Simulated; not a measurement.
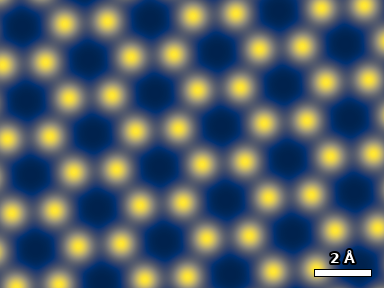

HAADF-like image of Pt (P6_3/mmc, No. 194) along [001]. Simulation: incoherent imaging, intensity Z^1.6 per atom, probe width 0.95 Å, thin sample. The probe carries 25 % of its weight in a tail 2.5 times as wide. Structure used: the geometry relaxed with DFT PBEsol, scalar-relativistic, plane waves, PAW; the starting structure was generated, so it need not be a known form of this composition.

**What can be read from this image?**

The columns repeat on a hexagonal net with a repeat of 2.71 Å (plane group p6mm). All columns are alike (Pt). The shortest distance between visible columns is 1.56 Å in projection. Along the beam the structure repeats every 9.84 Å (by the cell; the image doesn't show it).

The PBEsol cell relaxation behind this (4 atoms in its input) took 6.4 min of wall time on one thread (processor not recorded). The program was a development build.
